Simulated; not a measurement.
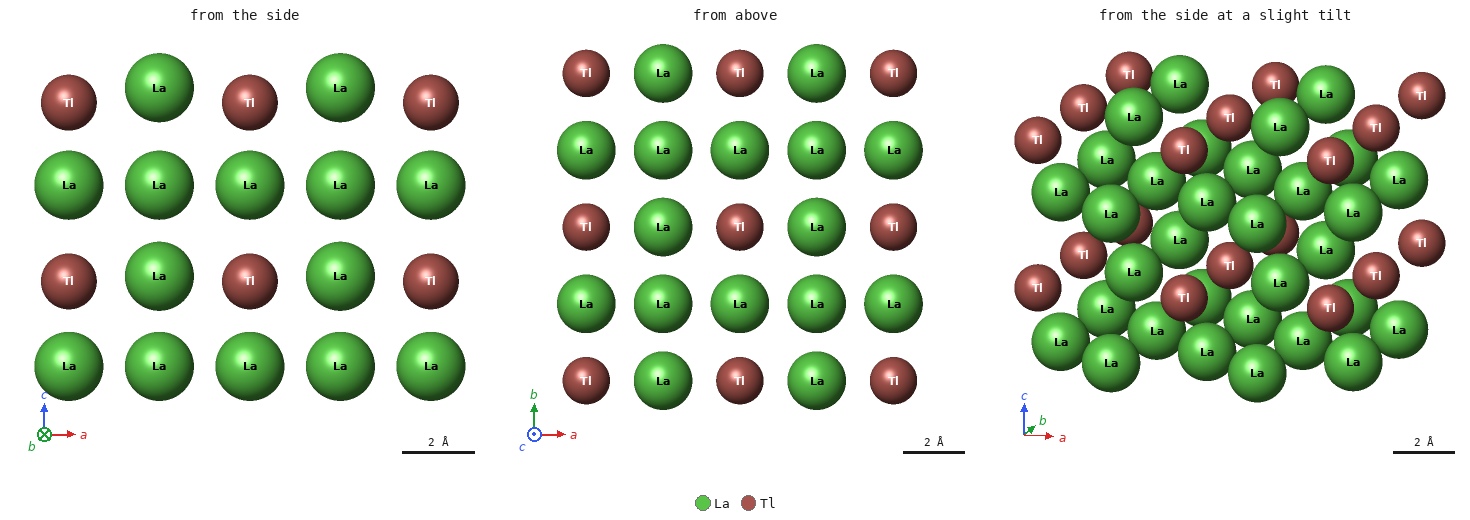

A spheres-only picture of a periodic slab, seen from the side, from above and from the side at a slight tilt. The surface normal points up in side views; the vacuum is left out. 2×2 cells are drawn in the plane, with atoms at the edges repeated.

The cell holds 6 La, 2 Tl. The slab was cut from bulk La3Tl (Pm-3m).

> What is the thickness of the slab?

About 8 Å from the lowest to the highest atom.

> Which crystal face is exposed?

(1 0 0).

The calculation used an electronic-structure code, DFT PBE, scalar-relativistic, plane waves, PAW, with wavefunction cutoff 420 eV, a 7×7×1 mesh of k-points, Gaussian smearing of 0.1 eV, no spin polarisation.

> Work functions?

2.76 eV at the top and 2.87 eV at the bottom.

The structure comes from a structure type filled with these elements by a generator (whether the compound takes this form wasn't checked); a slab was cut from it. The atoms were relaxed in a fixed cell with DFT PBE, scalar-relativistic, plane waves, PAW.

The PBE relaxation behind this (8 atoms in its input) needed 2 min of wall time on 2 threads of Arm Neoverse V1, with a peak memory of 0.92 GiB. The host was shared with other jobs. The program was a development build.
